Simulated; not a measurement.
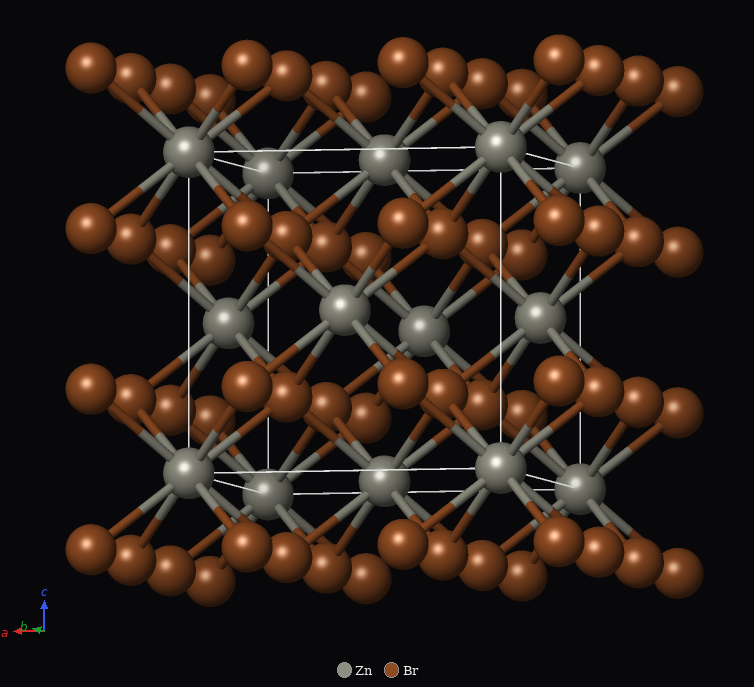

The image is a ball-and-stick drawing of a crystal, viewed from a general direction. The conventional unit cell is drawn as a box. Every bond is drawn to its end, so some atoms lie outside the box.

ZnBr2, space group Fm-3m (No. 225), a = 6.69 Å, b = 6.69 Å, c = 6.69 Å, α = 90.00°, β = 90.00°, γ = 90.00°.

Calculation details: DFT, HSE06 with spin-orbit coupling, plane waves, PAW; a basis cut at 420 eV, k-points about 0.41 Å⁻¹ apart, Fermi-Dirac smearing of 0.02 eV, no moments seeded, so the run stays non-magnetic, spinor wavefunctions.

**How large a gap does the method give, if there is one?**

A semiconductor at this level, with a gap of 0.69 eV, indirect; the smallest direct gap is 1.75 eV.

Source of the structure: a structure type filled with these elements by a generator (whether the compound takes this form wasn't checked). Earlier steps of the study may have refined or changed the cell and positions. The program was used for an electronic-structure calculation on it.

Cost: the run behind this (3 atoms in its input) needed 1.8 min (wall time) on 2 threads (processor not recorded). Command: `dft run input.yaml --threads 2 --pin off --max-ram 2211MiB --backend cpu --events-out ev --progress --plain --runs-dir out`. The program was a development build.
